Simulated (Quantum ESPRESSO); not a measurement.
## Run report: RbSi, projected density-of-states run (part 1 of 2)

The run: projected density-of-states run of RbSi (2 atoms in the cell). Method and program: Kohn-Sham DFT of a periodic cell, PW91, PseudoDojo 0.4 SR PBE stringent, no spin polarisation (Quantum ESPRESSO 7.5).

The structure was made by swapping elements on the sites of another compound; it need not be a known phase.

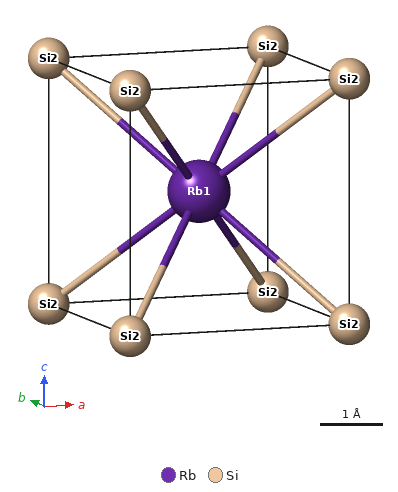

*The structure as given in the input (ball-and-stick view of the cell of the calculation, seen slightly off an axis; atoms are numbered from 1 in the order of the input). An atom can appear more than once, as a periodic image.*

## Input
```
&CONTROL
  calculation = 'scf'
  prefix = 'pwscf'
  outdir = './tmp'
  pseudo_dir = './pseudo'
  tprnfor = .true.
  tstress = .true.
  disk_io = 'low'
/
&SYSTEM
  ibrav = 0
  nat = 2
  ntyp = 2
  ecutwfc = 90
  nbnd = 12
  input_dft = 'pw91'
  occupations = 'smearing'
  smearing = 'fd'
  degauss = 0.01469973
/
&ELECTRONS
  conv_thr = 4d-10
  electron_maxstep = 120
  mixing_beta = 0.5
/
ATOMIC_SPECIES
Rb    85.4678 Rb.upf
Si    28.0850 Si.upf
CELL_PARAMETERS angstrom
   3.7867219500    0.0000000000    0.0000000000
   0.0000000000    3.7867219500    0.0000000000
   0.0000000000    0.0000000000    4.0208194700
ATOMIC_POSITIONS crystal
Rb     0.5000000000    0.5000000000    0.5000000000
Si     0.0000000000    0.0000000000    0.0000000000
K_POINTS automatic
7 7 7 0 0 0
```

## File pp_density.in
```
&INPUTPP
  prefix = 'pwscf'
  outdir = './tmp'
  filplot = 'density.dat'
  plot_num = 0
/
&PLOT
  nfile = 1
  filepp(1) = 'density.dat'
  iflag = 3
  output_format = 6
  fileout = 'density.cube'
/
```

## File pp_potential.in
```
&INPUTPP
  prefix = 'pwscf'
  outdir = './tmp'
  filplot = 'potential.dat'
  plot_num = 11
/
&PLOT
  nfile = 1
  filepp(1) = 'potential.dat'
  iflag = 3
  output_format = 6
  fileout = 'potential.cube'
/
```

## File pp_elf.in
```
&INPUTPP
  prefix = 'pwscf'
  outdir = './tmp'
  filplot = 'elf.dat'
  plot_num = 8
/
&PLOT
  nfile = 1
  filepp(1) = 'elf.dat'
  iflag = 3
  output_format = 6
  fileout = 'elf.cube'
/
```

## File nscf.in
```
&CONTROL
  calculation = 'nscf'
  prefix = 'pwscf'
  outdir = './tmp'
  pseudo_dir = './pseudo'
  disk_io = 'low'
/
&SYSTEM
  ibrav = 0
  nat = 2
  ntyp = 2
  ecutwfc = 90
  nbnd = 12
  input_dft = 'pw91'
  occupations = 'tetrahedra_opt'
/
&ELECTRONS
  conv_thr = 1d-08
  electron_maxstep = 120
  mixing_beta = 0.5
/
ATOMIC_SPECIES
Rb    85.4678 Rb.upf
Si    28.0850 Si.upf
CELL_PARAMETERS angstrom
   3.7867219500    0.0000000000    0.0000000000
   0.0000000000    3.7867219500    0.0000000000
   0.0000000000    0.0000000000    4.0208194700
ATOMIC_POSITIONS crystal
Rb     0.5000000000    0.5000000000    0.5000000000
Si     0.0000000000    0.0000000000    0.0000000000
K_POINTS automatic
11 11 11 0 0 0
```

## File projwfc.in
```
&PROJWFC
  prefix = 'pwscf'
  outdir = './tmp'
  filpdos = 'p'
  Emin = -9
  Emax = 16
  DeltaE = 0.05
/
```

Machine: 1 thread of Intel Xeon (Granite Rapids), 16 GiB of memory available, shared host.

Launch command:
```bash
OMP_NUM_THREADS=1 pw.x -in pw.in > pw.out
OMP_NUM_THREADS=1 pp.x -in pp_density.in > pp_density.out
OMP_NUM_THREADS=1 pp.x -in pp_potential.in > pp_potential.out
OMP_NUM_THREADS=1 pp.x -in pp_elf.in > pp_elf.out
OMP_NUM_THREADS=1 pw.x -in nscf.in > nscf.out
OMP_NUM_THREADS=1 projwfc.x -in projwfc.in > projwfc.out
```

## Output
```
This program is part of the open-source Quantum ESPRESSO suite
     for quantum simulation of materials; please cite
         "P. Giannozzi et al., J. Phys.:Condens. Matter 21 395502 (2009);
         "P. Giannozzi et al., J. Phys.:Condens. Matter 29 465901 (2017);
         "P. Giannozzi et al., J. Chem. Phys. 152 154105 (2020);
          URL
     in publications or presentations arising from this work. More details at

     IMPORTANT: XC functional enforced from input :
     Exchange-correlation= PW91
                           (   1   4   2   2   0   0   0)
     Any further DFT definition will be discarded
     Please, verify this is what you really want

     Message from routine setup:
     using ibrav=0 with symmetry is DISCOURAGED, use correct ibrav instead

     G-vector sticks info
     --------------------
     sticks:   dense  smooth     PW     G-vecs:    dense   smooth      PW
     Sum        1473    1473    421                44949    44949    6885

     Using Slab Decomposition

     bravais-lattice index     =            0
     lattice parameter (alat)  =       7.1559  a.u.
     unit-cell volume          =     389.0792 (a.u.)^3
     number of atoms/cell      =            2
     number of atomic types    =            2
     number of electrons       =        13.00
     number of Kohn-Sham states=           12
     kinetic-energy cutoff     =      90.0000  Ry
     charge density cutoff     =     360.0000  Ry
     scf convergence threshold =      4.0E-10
     mixing beta               =       0.5000
     number of iterations used =            8  plain     mixing
     Exchange-correlation= PW91
                           (   1   4   2   2   0   0   0)

     celldm(1)=   7.155867  celldm(2)=   0.000000  celldm(3)=   0.000000
     celldm(4)=   0.000000  celldm(5)=   0.000000  celldm(6)=   0.000000

     crystal axes: (cart. coord. in units of alat)
               a(1) = (   1.000000   0.000000   0.000000 )
               a(2) = (   0.000000   1.000000   0.000000 )
               a(3) = (   0.000000   0.000000   1.061821 )

     reciprocal axes: (cart. coord. in units 2 pi/alat)
               b(1) = (  1.000000  0.000000  0.000000 )
               b(2) = (  0.000000  1.000000  0.000000 )
               b(3) = (  0.000000  0.000000  0.941779 )

     PseudoPot. # 1 for Rb read from file:
     Rb.upf
     Pseudo is Norm-conserving + core correction, Zval =  9.0
     Generated using ONCVPSP code by D. R. Hamann
     Using radial grid of 2296 points,  7 beta functions with:
                l(1) =   0
                l(2) =   0
                l(3) =   1
                l(4) =   1
                l(5) =   2
                l(6) =   2
                l(7) =   3

     PseudoPot. # 2 for Si read from file:
     Si.upf
     Pseudo is Norm-conserving + core correction, Zval =  4.0
     Generated using ONCVPSP code by D. R. Hamann
     Using radial grid of 1510 points,  6 beta functions with:
                l(1) =   0
                l(2) =   0
                l(3) =   1
                l(4) =   1
                l(5) =   2
                l(6) =   2

     atomic species   valence    mass     pseudopotential
     Rb                9.00    85.46780     Rb( 1.00)
     Si                4.00    28.08500     Si( 1.00)

     16 Sym. Ops., with inversion, found

   Cartesian axes

     site n.     atom                  positions (alat units)
         1        Rb     tau(   1) = (   0.5000000   0.5000000   0.5309103  )
         2        Si     tau(   2) = (   0.0000000   0.0000000   0.0000000  )

     number of k points=    40  Fermi-Dirac smearing, width (Ry)=  0.0147
                       cart. coord. in units 2pi/alat
        k(    1) = (   0.0000000   0.0000000   0.0000000), wk =   0.0058309
        k(    2) = (   0.0000000   0.0000000   0.1345398), wk =   0.0116618
        k(    3) = (   0.0000000   0.0000000   0.2690796), wk =   0.0116618
        k(    4) = (   0.0000000   0.0000000   0.4036194), wk =   0.0116618
        k(    5) = (   0.0000000   0.1428571   0.0000000), wk =   0.0233236
        k(    6) = (   0.0000000   0.1428571   0.1345398), wk =   0.0466472
        k(    7) = (   0.0000000   0.1428571   0.2690796), wk =   0.0466472
        k(    8) = (   0.0000000   0.1428571   0.4036194), wk =   0.0466472
        k(    9) = (   0.0000000   0.2857143   0.0000000), wk =   0.0233236
        k(   10) = (   0.0000000   0.2857143   0.1345398), wk =   0.0466472
        k(   11) = (   0.0000000   0.2857143   0.2690796), wk =   0.0466472
        k(   12) = (   0.0000000   0.2857143   0.4036194), wk =   0.0466472
        k(   13) = (   0.0000000   0.4285714   0.0000000), wk =   0.0233236
        k(   14) = (   0.0000000   0.4285714   0.1345398), wk =   0.0466472
        k(   15) = (   0.0000000   0.4285714   0.2690796), wk =   0.0466472
        k(   16) = (   0.0000000   0.4285714   0.4036194), wk =   0.0466472
        k(   17) = (   0.1428571   0.1428571   0.0000000), wk =   0.0233236
        k(   18) = (   0.1428571   0.1428571   0.1345398), wk =   0.0466472
        k(   19) = (   0.1428571   0.1428571   0.2690796), wk =   0.0466472
        k(   20) = (   0.1428571   0.1428571   0.4036194), wk =   0.0466472
        k(   21) = (   0.1428571   0.2857143   0.0000000), wk =   0.0466472
        k(   22) = (   0.1428571   0.2857143   0.1345398), wk =   0.0932945
        k(   23) = (   0.1428571   0.2857143   0.2690796), wk =   0.0932945
        k(   24) = (   0.1428571   0.2857143   0.4036194), wk =   0.0932945
        k(   25) = (   0.1428571   0.4285714   0.0000000), wk =   0.0466472
        k(   26) = (   0.1428571   0.4285714   0.1345398), wk =   0.0932945
        k(   27) = (   0.1428571   0.4285714   0.2690796), wk =   0.0932945
        k(   28) = (   0.1428571   0.4285714   0.4036194), wk =   0.0932945
        k(   29) = (   0.2857143   0.2857143   0.0000000), wk =   0.0233236
        k(   30) = (   0.2857143   0.2857143   0.1345398), wk =   0.0466472
        k(   31) = (   0.2857143   0.2857143   0.2690796), wk =   0.0466472
        k(   32) = (   0.2857143   0.2857143   0.4036194), wk =   0.0466472
        k(   33) = (   0.2857143   0.4285714   0.0000000), wk =   0.0466472
        k(   34) = (   0.2857143   0.4285714   0.1345398), wk =   0.0932945
        k(   35) = (   0.2857143   0.4285714   0.2690796), wk =   0.0932945
        k(   36) = (   0.2857143   0.4285714   0.4036194), wk =   0.0932945
        k(   37) = (   0.4285714   0.4285714   0.0000000), wk =   0.0233236
        k(   38) = (   0.4285714   0.4285714   0.1345398), wk =   0.0466472
        k(   39) = (   0.4285714   0.4285714   0.2690796), wk =   0.0466472
        k(   40) = (   0.4285714   0.4285714   0.4036194), wk =   0.0466472

     Dense  grid:    44949 G-vectors     FFT dimensions: (  45,  45,  45)

     Initial potential from superposition of free atoms

     starting charge      12.9746, renormalised to      13.0000
     Starting wfcs are    9 randomized atomic wfcs +    3 random wfcs

     Self-consistent Calculation

     iteration #  1     ecut=    90.00 Ry     beta= 0.50
     Davidson diagonalization with overlap
     ethr =  1.00E-02,  avg # of iterations =  6.6

     Threshold (ethr) on eigenvalues was too large:
     Diagonalizing with lowered threshold

     Davidson diagonalization with overlap
     ethr =  9.42E-05,  avg # of iterations =  6.7

     total energy              =     -62.42120205 Ry
     estimated scf accuracy    <       0.01112128 Ry

     iteration #  2     ecut=    90.00 Ry     beta= 0.50
     Davidson diagonalization with overlap
     ethr =  8.55E-05,  avg # of iterations =  2.2

     total energy              =     -62.42290968 Ry
     estimated scf accuracy    <       0.00106864 Ry

     iteration #  3     ecut=    90.00 Ry     beta= 0.50
     Davidson diagonalization with overlap
     ethr =  8.22E-06,  avg # of iterations =  4.4

     total energy              =     -62.42298371 Ry
     estimated scf accuracy    <       0.00018644 Ry

     iteration #  4     ecut=    90.00 Ry     beta= 0.50
     Davidson diagonalization with overlap
     ethr =  1.43E-06,  avg # of iterations =  3.0

     total energy              =     -62.42299368 Ry
     estimated scf accuracy    <       0.00000058 Ry

     iteration #  5     ecut=    90.00 Ry     beta= 0.50
     Davidson diagonalization with overlap
     ethr =  4.47E-09,  avg # of iterations =  4.0

     total energy              =     -62.42299456 Ry
     estimated scf accuracy    <       0.00000009 Ry

     iteration #  6     ecut=    90.00 Ry     beta= 0.50
     Davidson diagonalization with overlap
     ethr =  7.28E-10,  avg # of iterations =  2.0

     total energy              =     -62.42299458 Ry
     estimated scf accuracy    <          6.3E-09 Ry

     iteration #  7     ecut=    90.00 Ry     beta= 0.50
     Davidson diagonalization with overlap
     ethr =  4.82E-11,  avg # of iterations =  2.1

     End of self-consistent calculation

          k = 0.0000 0.0000 0.0000 (  5579 PWs)   bands (ev):

   -20.8218  -4.8643  -4.7341  -4.7341  -1.7290   7.3560   7.9513   7.9513
     8.4509   8.7858  11.9773  13.8325

          k = 0.0000 0.0000 0.1345 (  5607 PWs)   bands (ev):

   -20.8156  -5.0462  -4.7223  -4.7223  -1.4569   6.2217   7.8448   7.8448
     8.9586   9.4850  12.6360  13.9285

          k = 0.0000 0.0000 0.2691 (  5591 PWs)   bands (ev):

   -20.8018  -5.3911  -4.6955  -4.6955  -0.8465   4.7876   7.6125   7.6125
     9.4654  11.0466  13.3549  13.9225

          k = 0.0000 0.0000 0.4036 (  5615 PWs)   bands (ev):

   -20.7906  -5.6268  -4.6738  -4.6738  -0.2912   3.8073   7.4329   7.4329
    10.2084  11.9585  12.8170  14.5230

          k = 0.0000 0.1429 0.0000 (  5631 PWs)   bands (ev):

   -20.8107  -4.9642  -4.8434  -4.7164  -1.4388   6.5921   7.2544   7.8896
     8.7159   9.8178  12.7899  13.7465

          k = 0.0000 0.1429 0.1345 (  5608 PWs)   bands (ev):

   -20.8047  -5.0454  -4.9027  -4.7051  -1.2207   6.2001   6.7062   7.8319
     9.4178  10.2804  12.5680  13.4715

          k = 0.0000 0.1429 0.2691 (  5599 PWs)   bands (ev):

   -20.7911  -5.3456  -4.8720  -4.6794  -0.7346   4.9269   6.7477   7.6921
    10.0192  11.5492  12.4527  13.2776

          k = 0.0000 0.1429 0.4036 (  5613 PWs)   bands (ev):

   -20.7801  -5.5638  -4.8376  -4.6587  -0.3121   4.0836   6.7636   7.5717
    10.4211  12.2537  13.3146  13.5276

          k = 0.0000 0.2857 0.0000 (  5618 PWs)   bands (ev):

   -20.7857  -5.3969  -4.7957  -4.6761  -0.7853   4.9317   7.0185   7.7369
     9.3194  11.4334  13.6373  13.8075

          k = 0.0000 0.2857 0.1345 (  5617 PWs)   bands (ev):

   -20.7800  -5.3648  -4.9206  -4.6660  -0.6920   5.0085   6.4514   7.7812
     9.8652  11.8060  12.3763  13.1553

          k = 0.0000 0.2857 0.2691 (  5617 PWs)   bands (ev):

   -20.7670  -5.3154  -5.1514  -4.6430  -0.5101   5.0143   5.8413   7.8756
    10.2871  11.6842  12.4535  12.9249

          k = 0.0000 0.2857 0.4036 (  5600 PWs)   bands (ev):

   -20.7565  -5.4146  -5.1757  -4.6244  -0.3881   4.7509   5.8164   7.9420
     9.9782  12.0631  12.3564  13.2978

          k = 0.0000 0.4286 0.0000 (  5636 PWs)   bands (ev):

   -20.7655  -5.6921  -4.7568  -4.6433  -0.1608   3.7704   6.8244   7.6024
    10.2221  11.9616  13.2444  14.2463

          k = 0.0000 0.4286 0.1345 (  5628 PWs)   bands (ev):

   -20.7599  -5.6445  -4.8669  -4.6341  -0.2107   4.0010   6.4568   7.7181
    10.3546  12.2755  13.2051  13.3888

          k = 0.0000 0.4286 0.2691 (  5608 PWs)   bands (ev):

   -20.7475  -5.5317  -5.0996  -4.6134  -0.3473   4.5770   5.8914   8.0226
     9.8563  12.1086  12.3335  13.1005

          k = 0.0000 0.4286 0.4036 (  5581 PWs)   bands (ev):

   -20.7374  -5.4325  -5.2757  -4.5966  -0.4790   5.1746   5.5427   8.3380
     9.0714  11.8205  11.8793  12.1431

          k = 0.1429 0.1429 0.0000 (  5609 PWs)   bands (ev):

   -20.7998  -4.9954  -4.8667  -4.8233  -1.1999   6.5056   6.8173   7.2107
     9.2815  10.5681  12.7126  13.0246

          k = 0.1429 0.1429 0.1345 (  5606 PWs)   bands (ev):

   -20.7939  -5.0452  -4.8958  -4.8525  -1.0244   6.3015   6.6799   6.7527
    10.1998  10.5325  13.1539  13.2470

          k = 0.1429 0.1429 0.2691 (  5594 PWs)   bands (ev):

   -20.7806  -5.3024  -4.8784  -4.8201  -0.6357   5.0931   6.5933   7.0046
    10.5600  11.6679  12.6040  13.3786

          k = 0.1429 0.1429 0.4036 (  5601 PWs)   bands (ev):

   -20.7698  -5.5053  -4.8415  -4.7937  -0.3081   4.3210   6.4546   7.2767
    10.6947  12.0175  13.1426  13.3323

          k = 0.1429 0.2857 0.0000 (  5613 PWs)   bands (ev):

   -20.7752  -5.3557  -4.8494  -4.7775  -0.6606   5.0610   6.8441   7.0887
     9.9572  11.7840  12.5594  12.6825

          k = 0.1429 0.2857 0.1345 (  5613 PWs)   bands (ev):

   -20.7695  -5.3251  -4.9054  -4.8244  -0.5833   5.1786   6.3958   6.9495
    10.4364  11.8483  12.3736  13.2418

          k = 0.1429 0.2857 0.2691 (  5611 PWs)   bands (ev):

   -20.7568  -5.2761  -5.1223  -4.7962  -0.4281   5.2207   5.7180   6.9872
    10.6724  11.9093  12.7712  12.9452

          k = 0.1429 0.2857 0.4036 (  5599 PWs)   bands (ev):

   -20.7465  -5.3679  -5.1492  -4.7703  -0.3185   4.8495   5.6395   7.2202
    10.2956  11.7711  12.3287  13.5539

          k = 0.1429 0.4286 0.0000 (  5609 PWs)   bands (ev):

   -20.7552  -5.6349  -4.8018  -4.7401  -0.1632   4.0233   6.9145   6.9692
    10.5254  11.9960  12.8976  13.5230

          k = 0.1429 0.4286 0.1345 (  5615 PWs)   bands (ev):
```

Timing: the Quantum ESPRESSO run behind this (2 atoms in its input) took 72 s on one thread of Intel Xeon 6975P-C (Granite Rapids). The machine was shared, so the time is rough.
